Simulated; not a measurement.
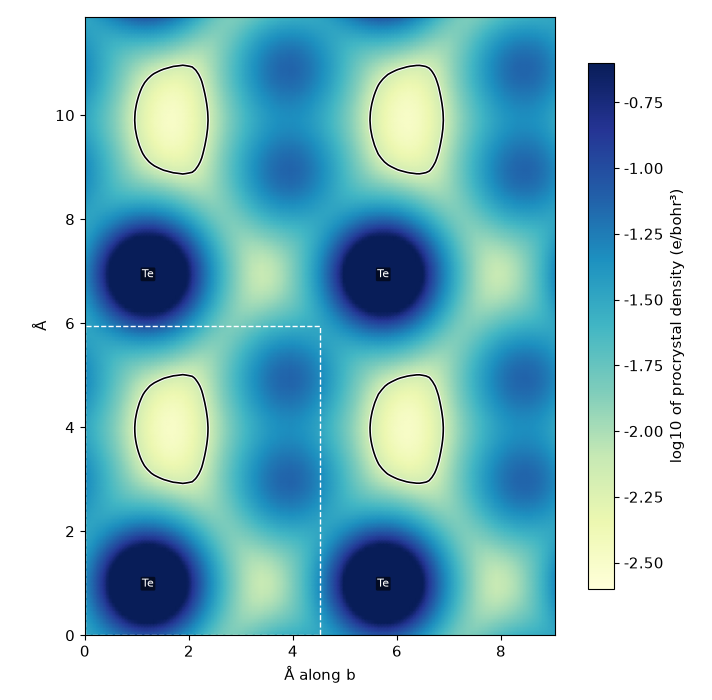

Procrystal electron density of Te (P3_121), computed on the section x = 0.000 (parallel to b and c; the dashed line is one cell). It is the sum of the densities of spherically averaged neutral Hartree-Fock atoms, not a self-consistent density. The black line is the 0.007 e/bohr³ contour that bounds the voids. From Rb on the atoms have core potentials, so only their outer electrons count. The usual level for crystal voids is 0.002 e/bohr³; this crystal has almost no region below it, so a higher level is used, which marks the interstitial space of lowest density.

Source of the atomic positions: the geometry relaxed with the program, DFT PBE, scalar-relativistic, plane waves, PAW.

```
CELL_PARAMETERS angstrom
4.52380 0.00000 0.00000
-2.26190 3.91773 0.00000
0.00000 0.00000 5.94838
ATOMIC_POSITIONS crystal
Te 0.26820 0.00000 0.83333
Te 0.00000 0.26820 0.16667
Te 0.73180 0.73180 0.50000
```

Q: What share of the cell is void by this measure?

A: The voids take about 14 % of the cell (15 Å³ of 105.4 Å³) and are bounded by about 50 Å² of surface per cell.

Q: What shape does the empty space take in three dimensions?

A: Where they connect, they form a three-dimensional network.

Q: How low does the density fall, and where?

A: To about 0.0032 e/bohr³ near 0.00, 0.38, 0.67 (fractional), 2.6 Å from the nearest nucleus.

Q: At what density do the voids first join through the crystal?

A: At about 0.0062 e/bohr³, as a three-dimensional network.

A run of the PBE cell relaxation behind this (3 atoms in its input) took 2.3 min on 2 threads (processor not recorded). The program was a development build.
